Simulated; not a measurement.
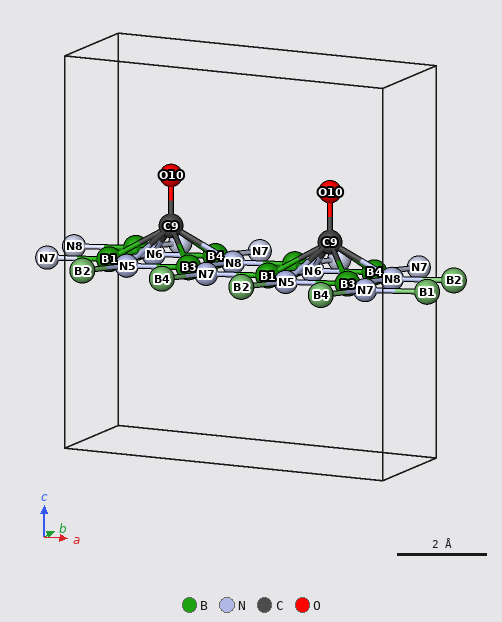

The structure as given in the input (ball-and-stick view of the 2 × 1 repeat of the cell, with the vacuum cut short, seen slightly off an axis; neighbours outside the cell are drawn fainter; atoms are numbered from 1 in the order of the input). An atom can appear more than once, as a periodic image.

# B₄CN₄O: geometry relaxation

B₄CN₄O (slab, 10 atoms in the cell), set up with DFT PBE+D3(BJ), scalar-relativistic, plane waves, PAW, PAW set soft_1.

The input holds or restrains some coordinates. Forces given for the steps count only the free coordinates.

Input
```yaml
crystal:
  lattice:
    - [5.016356561, -1.0e-10, 0.0]
    - [-2.5081782804, 4.3442922163, 0.0]
    - [0.0, 0.0, 16.65]
  atoms:
    - { symbol: B, position: [0.1666666667, 0.3333333333, 0.2402402402] }
    - { symbol: B, position: [0.1666666667, 0.8333333333, 0.2402402402] }
    - { symbol: B, position: [0.6666666667, 0.3333333333, 0.2402402402] }
    - { symbol: B, position: [0.6666666667, 0.8333333333, 0.2402402402] }
    - { symbol: "N", position: [0.3333333333, 0.1666666667, 0.2402402402] }
    - { symbol: "N", position: [0.3333333333, 0.6666666667, 0.2402402402] }
    - { symbol: "N", position: [0.8333333333, 0.1666666667, 0.2402402402] }
    - { symbol: "N", position: [0.8333333333, 0.6666666667, 0.2402402402] }
    - { symbol: C, position: [0.5, 0.5, 0.2882882883] }
    - { symbol: O, position: [0.5, 0.5, 0.3573573574] }
basis:
  ecutwfc: 420
kpoints:
  mp_grid: { grid: [6, 6, 1] }
hamiltonian:
  xc: pbe
  pseudopotentials: { kind: paw, paw: { folder: soft_1 } }
  dispersion: d3bj
scf:
  occupations: { method: gaussian, width: 0.05 }
output:
  forces: true
  eigenvalues: true
relax:
  adjacent_minimum: "off"
  f_tol: 0.025
  max_steps: 30
  constraints: [{ sites: [] }, { sites: [8, 9], fix: xy }]
efield:
  axis: 3
  dipole_correction: true
  ramp_width: 0.04
```

Launch command:
```bash
dft run input.yaml --threads 1 --pin off --max-ram 3072MiB --backend cpu --events-out ev --progress --plain --runs-dir out
```

What the program printed
```
Error: invalid value for `relax.constraints`: `sites: []` names no atom of the resolved cell
```

Outcome

| quantity | value |
| --- | --- |
| outcome | refused by the program |
| hardware | 1 thread of Arm Neoverse V2, 24 GiB of memory available, shared host |

Diagnosis

The program refused the input: “invalid value for `relax.constraints`: `sites: []` names no atom of the resolved cell”

Cost: the PBE+D3(BJ) relaxation behind this (10 atoms in its input) lasted 0.06 s of wall time on one thread of Arm Neoverse V2. The machine was shared, so the time is rough. The program was a development build.
